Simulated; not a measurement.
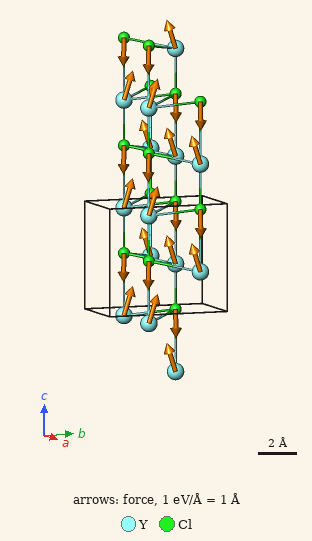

Starting geometry of a crystal of YCl (built on the random type) (coarse preliminary run) with the computed forces as orange arrows. A ball-and-stick model of the cell of the calculation, repeated 1 × 1 × 2 with one cell outlined, seen slightly off an axis.

Case: random cell with space group Pmn2_1 (No. 31).

These are results of DFT PBE, scalar-relativistic, plane waves, PAW, not measurements. (plane-wave cutoff 420 eV; k-point mesh 4 × 4 × 4; occupations gaussian; smearing width 0.1 eV; no spin polarisation; cell and atoms relaxed; force threshold 0.04 eV/Å; at most 70 steps)

Q: What follows when this structure is relaxed?

A: It isn't relaxed: the largest force vector, on Y atoms, is 1.64 eV/Å. The final displacements follow the starting forces only in part (cosine between the two patterns 0.63). The largest moves relative to the cell, 1.60 Å, are those of Cl atoms. By element the largest moves are Cl 1.60 Å, Y 1.03 Å. Cell: a 3.758 → 3.547 Å (−5.6 %), b 6.680 → 4.257 Å (−36.3 %), c 5.779 → 6.073 Å (+5.1 %). Volume −36.8 %. Among the contacts that change: Cl–Y 7.470 → 2.936 Å, Cl–Y 2.437 → 4.575 Å, Cl–Y 4.855 → 2.949 Å, Y–Y 4.104 → 3.517 Å. New near contacts form: Cl–Y (4.85 → 2.95 Å), Cl–Y (7.47 → 2.94 Å). Near contacts open: Cl–Y (2.44 → 4.58 Å). Bond angles that change, for instance: Cl–Y–Cl 81.2° → 139.4°, Y–Cl–Y 81.2° → 73.3°, Cl–Y–Cl 79.2° → 73.9°. The space group (tolerance 0.01 Å) goes from Pmn2_1 (No. 31) to Amm2 (No. 38). Over 24 accepted moves (26 points after the start) the energy falls by 2.163 eV per cell of the calculation. Largest force component: 1.6 eV/Å at the start, 0.0039 eV/Å at the end. The pressure goes from −0.88 to −0.05 GPa. The line search rejected the trial step at point 13 of the run, counted from 0. At 1 point the geometry stayed and the basis and grid were re-selected for the new cell (energy shift of 0.4 meV per cell of the calculation at most each time). Cost: 4.5 min on 1 thread of Arm Neoverse V1 (shared host), peak memory 0.38 GiB.
